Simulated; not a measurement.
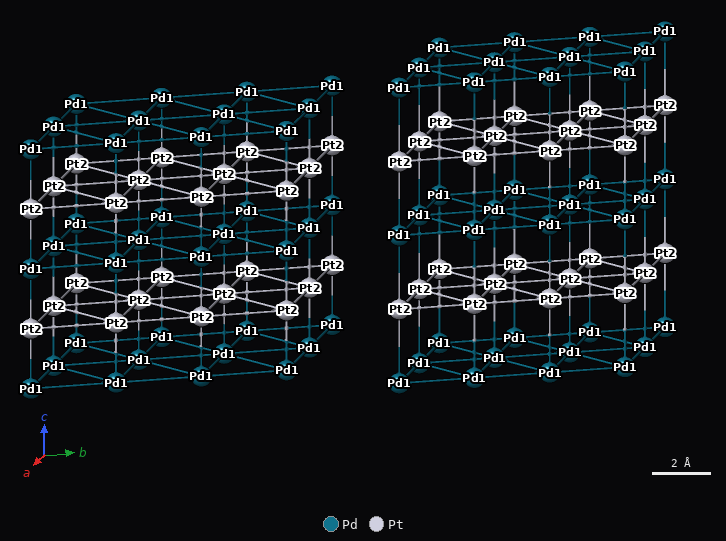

Two geometries of crystalline PdPt (a generated structure, set up in P6/mmm) (coarse preliminary run), drawn at one scale. One is the start of a relaxation, the other its converged end. Style: ball-and-stick. Shown: the cell of the calculation, repeated 2 × 3 × 2 with one cell outlined, slightly off an axis.

Level of theory: DFT PBE, scalar-relativistic, plane waves, PAW. Set-up: plane-wave cutoff 420 eV; k-point mesh 6 × 6 × 4; occupations gaussian; smearing width 0.1 eV; no spin polarisation; cell and atoms relaxed; force threshold 0.04 eV/Å; at most 70 steps.

> Which of the two is the end point?

The right one is the relaxed one. No atom moves by more than 0.005 Å relative to the cell. The drawn cell changes as follows: a = b 3.061 → 2.700 Å (−11.8 %), c 4.303 → 5.316 Å (+23.5 %); the volume changes by −3.8 %. Some distances before and after: Pd1–Pt2 2.152 → 2.658 Å, Pt2–Pt2 3.061 → 2.700 Å, Pd1–Pd1 3.061 → 2.700 Å. The space group stays P6/mmm (No. 191). After 8 accepted moves (10 points after the start) the energy has fallen by 3.365 eV per cell of the calculation. All forces vanish by symmetry, so only the cell relaxes. The pressure goes from 37.77 to −0.01 GPa. At 2 points the geometry stayed and the basis and grid were re-selected for the new cell (energy shift of 33.8 meV per cell of the calculation at most each time).

The PBE cell relaxation behind this (2 atoms in its input) took 6.8 s of wall time on one thread of Intel Xeon 6975P-C (Granite Rapids), with a peak memory of 0.34 GiB. The command was `dft run input.yaml --threads 1 --pin off --max-ram 2560MiB --backend cpu --events-out ev --progress --plain --runs-dir out`. The host was shared, so the time is rough. The program was a development build.
